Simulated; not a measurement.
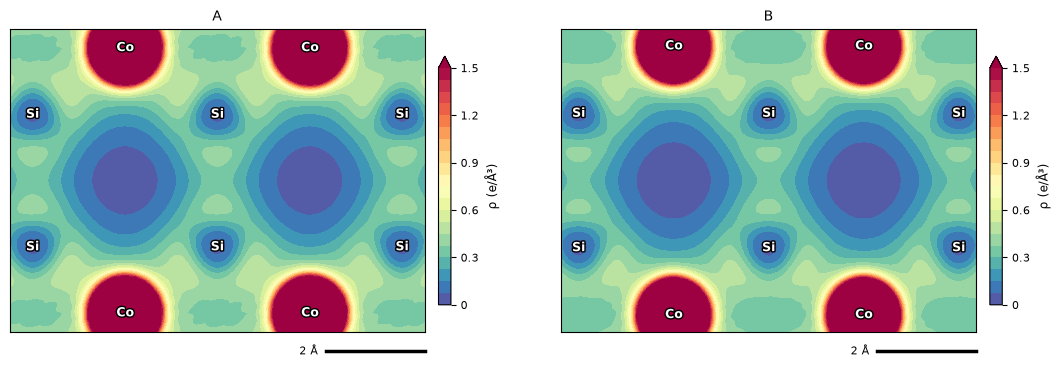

CoSi2. The valence pseudo-density of two cells that differ in size and shape, on the (011̄) plane of each (indices in the axes of the calculation cell), at one length scale and on one colour scale; one has 12.5 and the other 13.4 Å³ an atom.

All numbers below come from DFT, PBE, plane-wave PAW, default files, scalar-relativistic, frozen cores.

The density is the valence pseudo-density of a PAW calculation; it isn't the true density close to the nuclei.

Q: Which is the denser cell? Describe the effect of the change.

A: Panel A is the smaller cell, by 7 % in volume. From the larger cell to the smaller, the shortest Co–Si contact goes from 2.35 to 2.30 Å, and the density at its midpoint from 0.47 to 0.51 e/Å³; the pressure goes from −7 to 5 GPa.

Timing: of two timed runs behind this (inputs of 3 atoms), the shorter took 54 s of wall time and the longer 1.8 min, on one thread of Intel Xeon at 2.5 GHz (Skylake/Cascade Lake). The hosts were shared with other jobs. The program was a development build.
